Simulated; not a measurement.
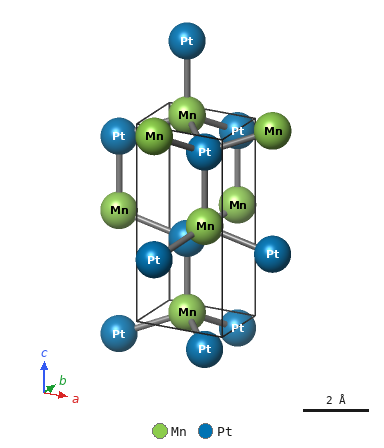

View slightly off an axis, drawn as a ball-and-stick model. The conventional unit cell is drawn as a box. The first bonded neighbours in the surrounding cells are also shown. Cell: a = 3.78 Å, b = 3.78 Å, c = 6.20 Å, α = 90.00°, β = 90.00°, γ = 120.00°.

Its origin is a structure type filled with these elements by a generator (whether the compound takes this form wasn't checked). Earlier steps of the study may have refined or changed the cell and positions. It went into a calculation with the program.

> Describe the crystal.

The material is MnPt. Space group: P6_3mc (No. 186). Lattice: primitive hexagonal. The arrangement is known as wurtzite. Counting shared atoms by their share gives 2 Mn, 2 Pt, or 4 atoms. Mn is surrounded by four Pt in a tetrahedral arrangement at about 2.3 Å. The neighbours of Pt are four Mn in a tetrahedral arrangement at about 2.3 Å. The bonds build a three-dimensional framework.

The calculation used DFT PBE, scalar-relativistic, plane waves, PAW, with plane-wave cutoff 420 eV, a 12×12×8 k-point grid, Gaussian smearing of 0.1 eV, no spin polarisation (a spin-restricted run, not always the ground state).

> Does it come out as a metal, or with a gap?

No gap: in this calculation bands cross the Fermi level.

> What net charge does each kind of atom have (Bader)?

Mn +0.72 e; Pt -0.72 e.

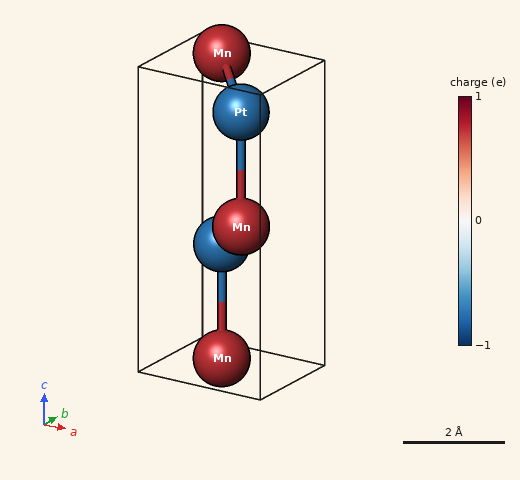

The atoms coloured by those charges. The run's cell of 4 atoms is drawn, so axes and origin can differ from the first picture.

> Is this an equilibrium geometry for the method given?

Yes. All forces vanish to within 0.01 eV/Å. The pressure is 0.0 GPa, close to zero.

Run time: the PBE single point behind this (4 atoms in its input) needed 68 s on one thread of AMD EPYC 9R45 (Zen 5), with a peak memory of 0.64 GiB. Launch command: `dft run input.yaml --threads 1 --pin off --max-ram 2560MiB --backend cpu --events-out ev --progress --plain --runs-dir out`. The host was shared, so the time is rough. The program was a development build.
